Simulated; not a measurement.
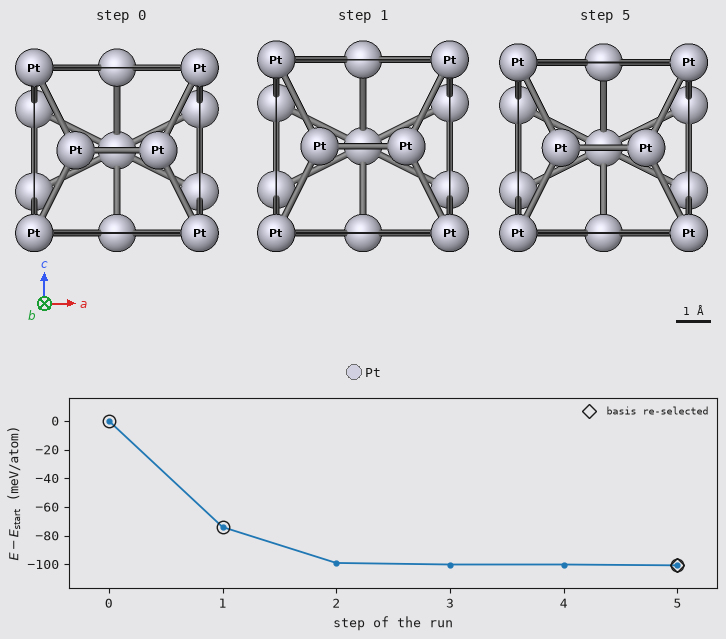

Frames of a relaxation of crystalline Pt (a generated structure, set up in Pm-3n), marked on the history of the run. A ball-and-stick model of the cell of the calculation, seen along the b axis.

Phase: A15.

Theory: DFT, RPBE, plane waves (420 eV) with PAW, scalar-relativistic. Settings: plane-wave cutoff 420 eV; k-point mesh 5 × 5 × 5; occupations fermi dirac; smearing width 0.1 eV; no spin polarisation; cell and atoms relaxed; force threshold 0.01 eV/Å; at most 60 steps.

Q: What happens along the run?

A: No atom moves by more than 0.005 Å relative to the cell. Cell: a = b = c 4.943 → 5.097 Å (+3.1 %). Volume +9.7 %. Near-neighbour distances that change, for instance: Pt–Pt 2.763 → 2.849 Å, Pt–Pt 2.471 → 2.549 Å. The space group stays Pm-3n (No. 223). Over 4 accepted moves (5 points after the start) the energy falls by 101 meV per atom. All forces vanish by symmetry, so only the cell relaxes. The pressure goes from 24.46 to −0.04 GPa. At 1 point the geometry stayed and the basis and grid were re-selected for the new cell (energy shift of 0.6 meV per atom at most each time). The run took 6.5 s on 4 threads of Intel(R) Xeon(R) 6975P-C (Granite Rapids) (shared host), peak memory 0.61 GiB. Energy changes below include the shifts from bases selected anew. From step 0 to 1: volume +15.3 %, energy −74.1 meV per atom. From step 1 to 5: volume −4.9 %, energy −26.7 meV per atom.

```csv
step,"E − E(0), meV/atom","pressure, GPa","volume, Å³/atom",note
0,0.00,24.46,15.095,
1,-74.08,-9.10,17.412,
2,-99.12,-1.96,16.716,
3,-100.20,0.24,16.535,
4,-100.21,-0.01,16.555,
5,-100.79,-0.04,16.555,"same geometry, new basis"
```
